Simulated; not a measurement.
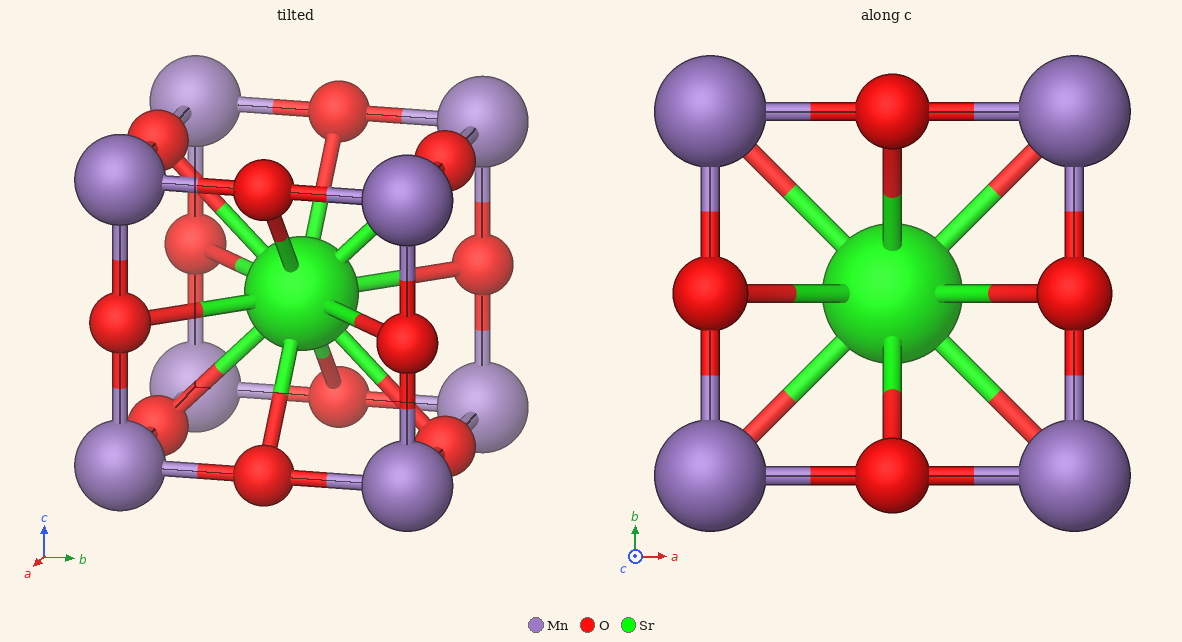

The crystal in a ball-and-stick representation, seen slightly off an axis and along the c axis. The lines enclose the conventional unit cell; boundary atoms appear with their images. Cell: a = 3.75 Å, b = 3.75 Å, c = 3.75 Å, α = 90.00°, β = 90.00°, γ = 90.00°.

The structure is a generated cell, made by putting these elements into a known structure type (the compound may or may not exist in this form); no relaxation was done. It was the input of a calculation with the program.

What is this?

Answer. The solid is SrMnO3. Space group: Pm-3m (No. 221). Lattice: primitive cubic. Type of structure: cubic perovskite. The cell has 5 atoms, namely 1 Sr, 1 Mn, 3 O. Mn bonds to six O in an octahedral arrangement at about 1.9 Å. About every O there are four Sr and two Mn in a distorted octahedral arrangement (about 2.7 Å to Sr, 1.9 Å to Mn). The neighbours of Sr are twelve O in a cuboctahedral arrangement at about 2.7 Å. The bonds build a three-dimensional framework.

Level of theory and settings: DFT, PAW plane waves, r2SCAN, plane waves to 500 eV, k-points about 0.36 Å⁻¹ apart, Gaussian smearing of 0.019 eV, collinear spins.

Which atoms carry magnetic moments in this run, and how do they order?

Answer. The state reached is antiferromagnetic. Sizes: Mn 2.3 μB; net moment 0.0 μB in the run's cell of 10 atoms.

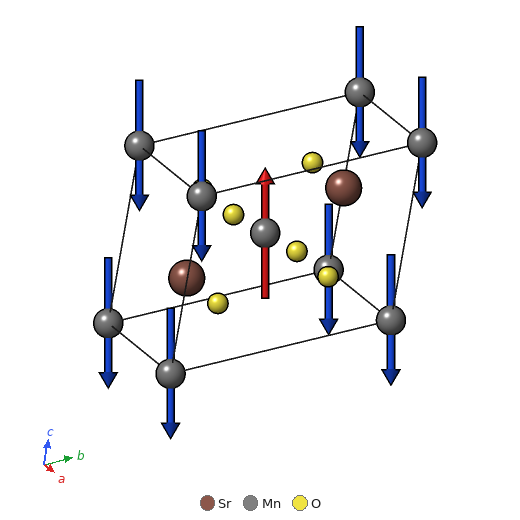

Site moments above 0.25 μB as arrows, small induced ones on non-metal atoms left out (red along the largest or up, blue against, purple across). The run's cell of 10 atoms is drawn, so axes and origin can differ from the first picture.

Metal or not?

Answer. A semiconductor at this level, with a gap of 1.11 eV on the k-mesh.

State the Bader charges by element.

Answer. Sr +1.62 e; Mn +2.00 e; O -1.21 e.

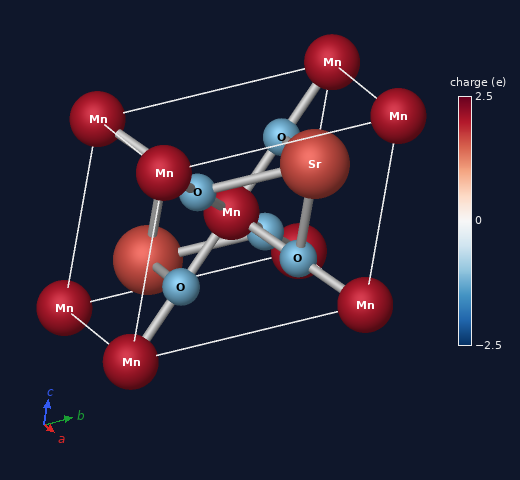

The atoms coloured by those charges. The run's cell of 10 atoms is drawn, so axes and origin can differ from the first picture.

Is the structure relaxed at this level of theory?

Answer. No. All forces vanish to within 0.01 eV/Å. The pressure is 6.6 GPa, so the cell would expand.

Timing: the run behind this (10 atoms in its input) took 70 s of wall time on 2 threads (processor not recorded). The program was a development build.
